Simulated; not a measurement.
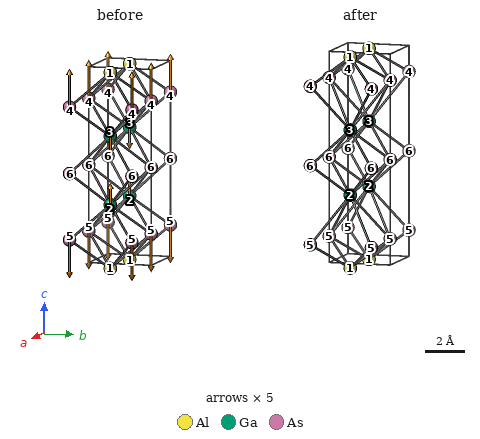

The structure of solid AlGa₂As₃ (a generated structure, set up in P4/mmm) (coarse preliminary run) before (left) and after (right) a relaxation, at one scale. The orange arrows give the displacements (the part carried along by the change of the cell is left out), magnified 5 times.

A ball-and-stick model of the cell of the calculation, repeated 2 × 1 × 1 with one cell outlined, seen slightly off an axis.

Computed with DFT PBE, scalar-relativistic, plane waves, PAW. Settings: plane-wave cutoff 420 eV; k-point mesh 6 × 6 × 2; occupations gaussian; smearing width 0.1 eV; no spin polarisation; cell and atoms relaxed; force threshold 0.04 eV/Å; at most 70 steps.

### What changed between the two?

The largest moves relative to the cell, 0.41 Å, are those of As4 and As5. As4 goes along +c. Largest moves by element: As 0.41 Å, Ga 0.23 Å. Al stays in place. The volume changes by +2.8 %, with a = b 3.397 → 3.318 Å (−2.3 %), c 10.286 → 11.083 Å (+7.8 %). Among the contacts that change: As4–As5 3.311 → 2.756 Å, Ga2–As5 2.935 → 3.394 Å, Al1–As4 2.917 → 2.721 Å, Ga2–As6 3.003 → 2.903 Å. Bond angles that change, for instance: Al1–As5–Al1 110.9° → 119.1°, Al1–As5–Al1 71.2° → 75.1°. The space group stays P4/mmm (No. 123). The energy falls by 46.0 meV per atom in 6 accepted moves (7 points after the start). The largest force component goes from 0.47 to 0.018 eV/Å. Pressure: −3.56 GPa at the start and −0.04 GPa at the end. At 1 point the geometry stayed and the basis and grid were re-selected for the new cell (energy shift of 0.3 meV per atom at most each time).

Run time: the PBE cell relaxation behind this (6 atoms in its input) needed 1.8 min (wall time) on one thread of AMD EPYC (Zen 3), with a peak memory of 0.46 GiB. Command: `dft run input.yaml --threads 1 --pin off --max-ram 2560MiB --backend cpu --events-out ev --progress --plain --runs-dir out`. The host was shared, so the time is rough. The program was a development build.
